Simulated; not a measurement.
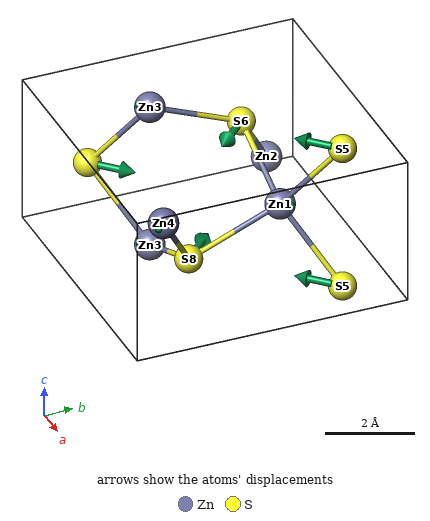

Phonons of crystalline ZnS (a generated structure), at the zone centre. The optical levels lie at 44, 77, 79 (×2), 90, 98, 158 (×2), 175, 203, 220, 222 (×2), 247, 258 (×2), 288 (×2), 293 (×2), 321 cm⁻¹. One mode is drawn. The green arrows are the displacements of the atoms (eigenvector over the root of the mass), of arbitrary overall length and sign. The picture is a ball-and-stick view of the cell of the calculation, seen from a free direction.

Computed with DFT PBE, scalar-relativistic, plane waves, PAW. (plane-wave cutoff 420 eV; k-point mesh 4 × 4 × 8; occupations fixed; no spin polarisation)

Frequencies are those without the non-analytic (LO–TO) term.

To which level does it belong?

The level at 321 cm⁻¹. This is the B₂ mode, the highest optical level, Raman-active by symmetry. Atoms of one kind move against one another, with no net shift of any sublattice; the kinetic energy is shared as S 99 %, Zn 1 %.

The PBE phonon run behind this took 23 min (wall time) on one thread of Arm Neoverse V1, with a peak memory of 2.1 GiB. The host was shared, so the time is rough. The program was a development build.
